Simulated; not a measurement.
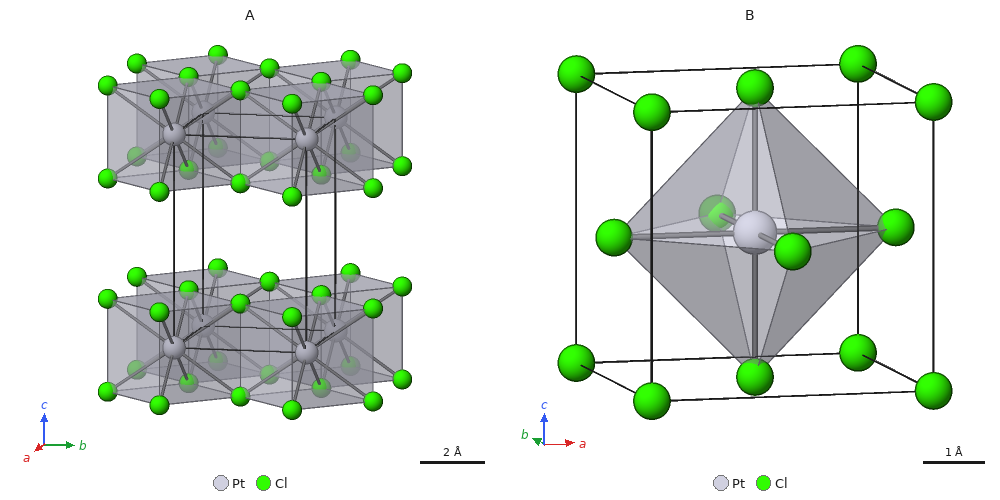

Two structures of PtCl4, each relaxed to rest (conventional cells in solid outline, small ones repeated, not to one scale). Method: DFT PBE, scalar-relativistic, plane waves, PAW, without spin polarisation.

### What structure does each panel show?

A: 5 atoms a cell on a primitive tetragonal lattice, P4/mmm. B: 5 atoms a cell on a primitive cubic lattice, Pm-3m.

### Which structure wins energetically, and by what margin?

B is lower, by 90 meV/atom at this level of theory (energies at zero smearing). Volumes: A 24.8, B 22.7 Å³/atom.

One or both may be structure types tried for this composition rather than known phases.

Run times: of two timed runs behind this (PBE cell relaxation), the shorter needed 14 s of wall time and the longer 3.9 min, on one thread of Intel Xeon 6975P-C (Granite Rapids) or Intel Xeon Platinum 8259CL (Skylake/Cascade Lake). Shared hosts; development build.
